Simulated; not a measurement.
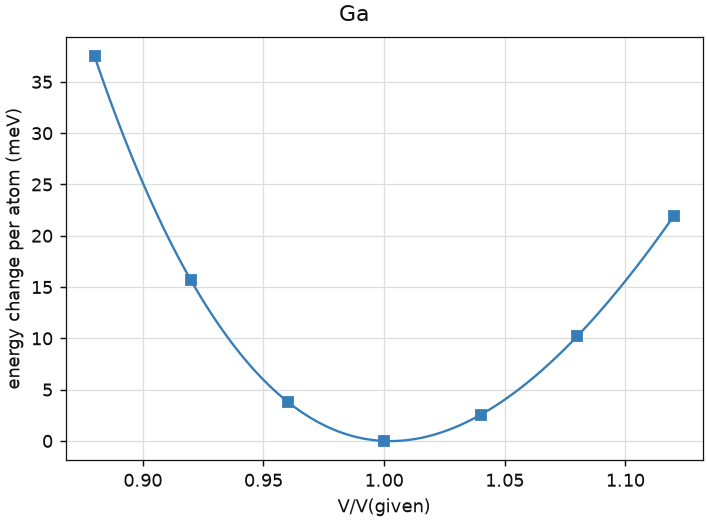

The picture above shows the energy change per atom against V/V(given) for Ga, space group P6_3/mmc (No. 194).

Structure:
```xyz
2
Lattice="3.2038 0.0000 0.0000 -1.6019 2.7746 0.0000 0.0000 0.0000 4.9441" Properties=species:S:1:pos:R:3 pbc="T T T"
Ga    0.0000    1.8497    1.2360
Ga    1.6019    0.9249    3.7081
```

Calculation: plane-wave DFT, scalar-relativistic PAW made under PBE with cores redone for the functional, no dispersion; the given relaxed cell is scaled uniformly, energy at zero smearing counts from the unscaled cell, pressure at the given Fermi-Dirac smearing is positive in compression. Level: BLYP, no spin polarisation.

- wave cutoff: 420 eV
- smearing width: 0.1 eV
- k mesh: 13×13×7

V(given) is 21.98 Å³/atom.

From this curve and the settings, what does the calculation give for the pressure at the same points?

The pressure falls from 5.08 GPa at V/V(given) 0.88 to −2.45 GPa at 1.12, and changes sign near 1.00.

```csv
V/V(given),pressure (GPa)
0.88,5.08
0.92,3.01
0.96,1.38
1.00,0.08
1.04,-0.95
1.08,-1.78
1.12,-2.45
```

Time and hardware: 7 timed runs behind this (BLYP equation of state; inputs of 2 atoms) took 1.5 to 2.4 s of wall time each (median 2 s), on 2 threads (processor not recorded). The program was a development build.
